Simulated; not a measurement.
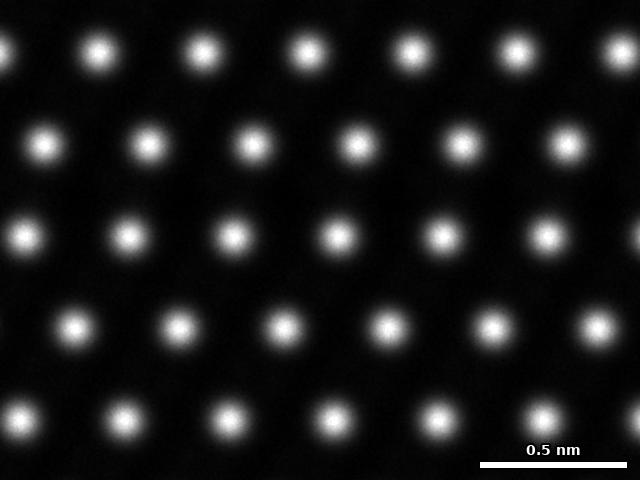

HAADF-like image of HoC2 (I4/mmm, No. 139) along [100]. The image is simulated as a sum over atoms of Z^1.7, blurred by a 0.96 Å probe (no channelling). The probe carries 25 % of its weight in a tail 2.5 times as wide. Shot noise was added.

One planar defect was built into the perfect crystal by geometry alone, without relaxation. Host structure: coordinates from a relaxation at fixed volume with the program, DFT PBEsol, scalar-relativistic, plane waves, PAW.

### Find the planar defect and say what kind it is.

A planar fault (a stacking fault or antiphase boundary) runs horizontally about 8 Å below the top edge. The part above it is shifted along the boundary by 2/3 of the 3.60 Å repeat of the rows (2.4 Å to the right, the same as 1.2 Å to the left); both parts keep the same orientation.

Run time: the PBEsol fixed-volume relaxation behind this (3 atoms in its input) took 52 s (wall time) on 4 threads (processor not recorded). The program was a development build.
